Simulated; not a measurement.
Read the following structure.

```xyz
12
Lattice="3.9997 0.0000 0.0000 -1.9998 3.4777 -0.0002 0.0000 -0.0010 21.9942" Properties=species:S:1:pos:R:3 pbc="T T T"
S     1.9998    1.1567    1.4604
K     0.0000    2.3183    3.6656
S     0.0000    2.3156    8.7917
K     3.9997   -0.0005   10.9971
Tm    3.9997    0.0000    0.0000
S     0.0000    0.0021    5.8710
S     1.9998    3.4745   16.1230
K     1.9998    1.1584   18.3284
Tm    1.9998    1.1589    7.3313
S     1.9998    1.1610   13.2023
Tm    0.0000    2.3178   14.6627
S     0.0000    2.3199   20.5337
```

> Give a crystallographic description of this input.

Formula: KTmS2. Strictly the space group is C2/m (No. 12, within 0.01 Å). It is a distorted form of a rhombohedral (trigonal R) structure, space group R-3m (No. 166) within 0.25 Å: α-NaFeO₂ type. One cell contains 3 K, 3 Tm, 6 S, 12 atoms in all. Each S atom is coordinated by three K and three Tm in a distorted octahedral arrangement (3.20 Å to K, 2.73 to 2.74 Å to Tm). Each K has six S in a distorted octahedral arrangement at 3.20 Å. Each Tm atom is coordinated by six S in an octahedral arrangement at 2.73 to 2.74 Å. With all bonds counted the structure is a three-dimensional framework. Leaving out the bonds to K, what remains is TmS2 layers parallel to (001).

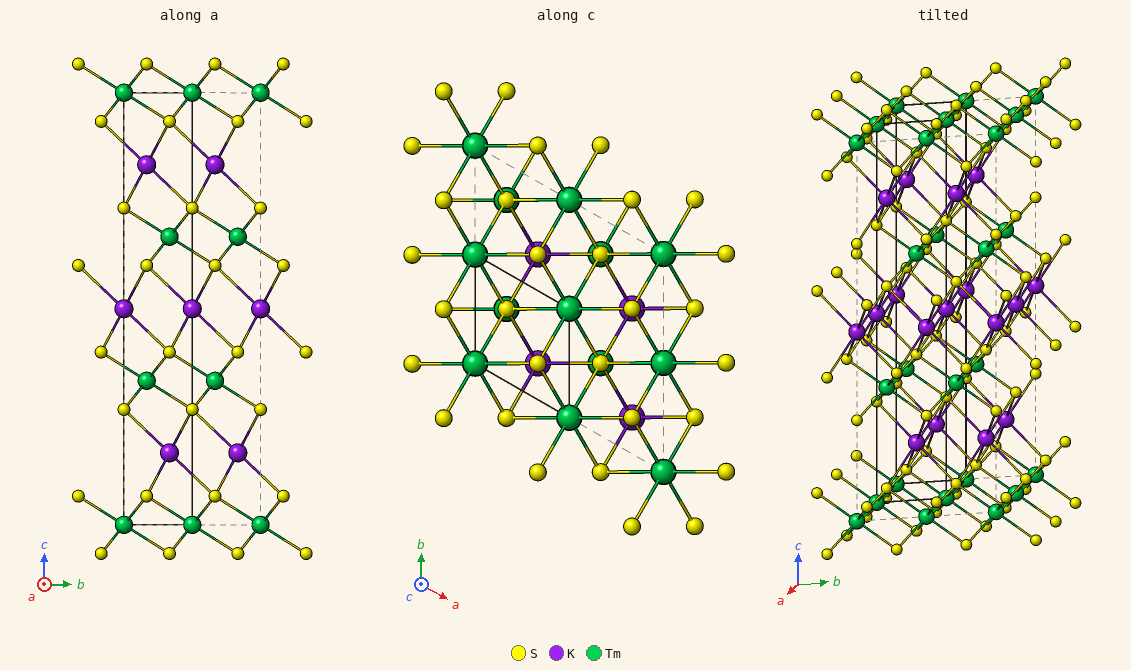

The crystal in a ball-and-stick representation, seen along the a axis, along the c axis and slightly off an axis. 2×2×1 cells are drawn; the solid outline is the drawn cell (a repeat of the simulation cell). A few atoms beyond the faces are included.

Origin of the cell: a structure type known for this compound. It was relaxed at fixed volume with DFT PBE+U, scalar-relativistic, plane waves, PAW.

A run of the PBE+U fixed-volume relaxation behind this (4 atoms in its input) took 84 s of wall time on 2 threads of Arm Neoverse V2, with a peak memory of 1.1 GiB. Command: `dft run input.yaml --threads 2 --pin off --max-ram 2662MiB --backend cpu --events-out ev --progress --plain --runs-dir out`. The host was shared with other jobs. The program was a development build.
